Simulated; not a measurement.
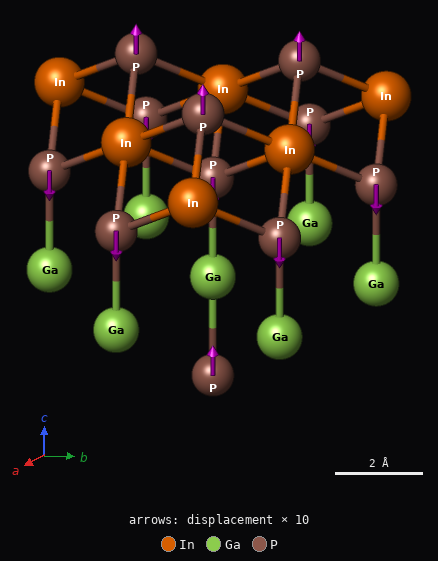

This is a relaxation of solid InGaP$_{2}$ (built on the AlCuO2-166 type type). The starting structure is drawn; purple arrows show the displacements (the part carried along by the change of the cell is left out), 10 times their true length.

Style: ball-and-stick. Shown: the atoms within 5.0 Å of the atom that moves most (axes of the conventional cell (3 times the calculation's cell)), from a free direction. Lengths and directions refer to the drawn axes.

All numbers below come from an electronic-structure code, DFT, PBEsol, plane waves, PAW. Set-up: plane-wave cutoff 420 eV; k-point mesh 6 × 6 × 6; occupations fermi dirac; smearing width 0.03 eV; no spin polarisation; cell and atoms relaxed; force threshold 0.01 eV/Å; at most 120 steps.

Q: Atoms of which element are displaced furthest, and by how much?

A: Phosphorus: up to 0.077 Å, against 0.000 Å for gallium.

Q: What happened in the run?

A: The energy falls by 200 meV per atom in 7 accepted moves (9 points after the start). The largest force component goes from 1.9 to 0.00073 eV/Å. Pressure: 2.14 GPa at the start and 0.01 GPa at the end. At 2 points the geometry stayed and the basis and grid were re-selected for the new cell (energy shift of 1.4 meV per atom at most each time). The largest moves relative to the cell, 0.077 Å, are those of P atoms. Ga and In stay in place. Cell: a = b 3.800 → 4.138 Å (+8.9 %), c 22.657 → 20.567 Å (−9.2 %). Volume +7.6 %. Some distances before and after: Ga–P 2.490 → 2.183 Å, In–P 2.543 → 2.693 Å. Bond angles that change, for instance: P–In–P 83.3° → 79.6°, In–P–In 96.7° → 100.4°, P–In–P 96.7° → 100.4°. The space group stays R-3m (No. 166). The run took 27 s on 2 threads of Arm Neoverse V1, on a shared host, peak memory 0.43 GiB.
